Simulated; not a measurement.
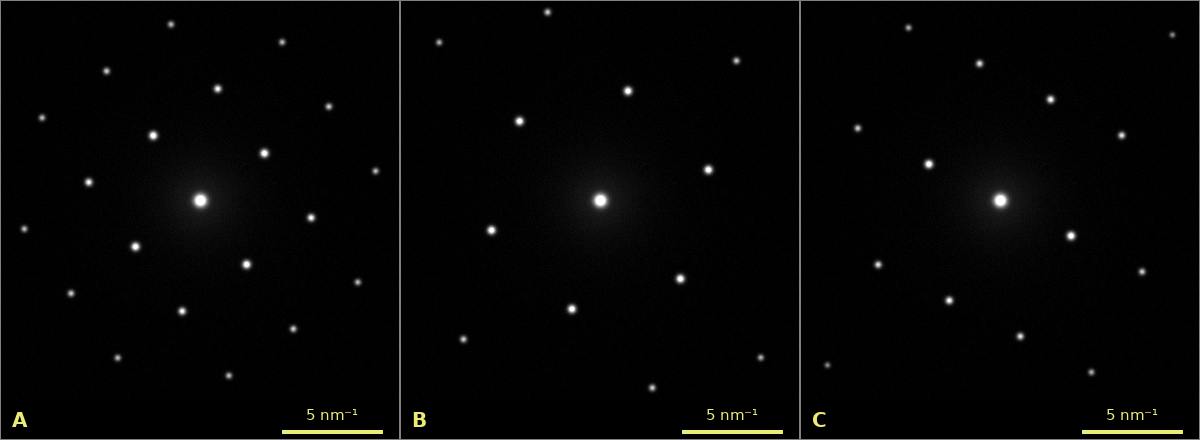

Computed electron diffraction patterns, 120 kV, single scattering only, B = 0.5 Å².

All three come from Rh, space group Pm-3m (No. 221), a = 2.51 Å. Structure: the end point of a relaxation with the program, DFT, r2SCAN, plane waves (500 eV) with PAW, scalar-relativistic; the starting structure was generated, so it need not be a known form of this composition.

Assign the zone axes [001], [110], [111] to A, B and C.

A is [001]: square net of 1 0 0 at d = 2.51 Å and 0 1 0 at d = 2.51 Å, at 90.0°. B is [111]: hexagonal net of -1 1 0 at d = 1.78 Å and -1 0 1 at d = 1.78 Å, at 60.0°. C is [110]: rectangular net of 0 0 1 at d = 2.51 Å and 1 -1 0 at d = 1.78 Å, at 90.0°.

Cost: a run of the r2SCAN relaxation behind this took 40 s of wall time on 2 threads of Arm Neoverse N1, with a peak memory of 0.32 GiB. The host was shared, so the time is rough. The program was a development build.
